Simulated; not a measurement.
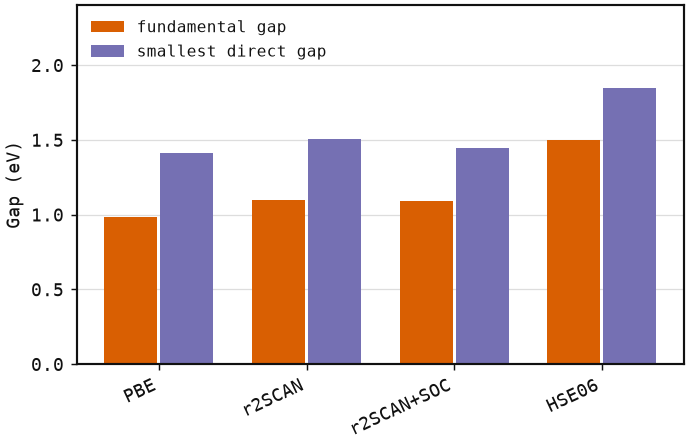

Gaps of MoSe2, space group P6_3/mmc (No. 194), 6 atoms in the cell, 2H (MoS2) bulk type, uniaxial (z) strain +2.0%, at several levels of theory on one cell (plane waves and PAW; edges over the mesh and the special points).

Question: How does the gap depend on the level, and does its kind change?

Answer: In rising order: PBE 0.98 eV, r2SCAN+SOC 1.09 eV, r2SCAN 1.10 eV and HSE06 1.50 eV. It is indirect at every level.

Cost: 4 timed runs behind this (inputs of 6 atoms) took 5.6 to 51 s of wall time each, on 2 threads of AMD EPYC 7R13 (Zen 3), plus one NVIDIA H100 GPU for 2 of the runs. The hosts were shared, and the program was a development build.
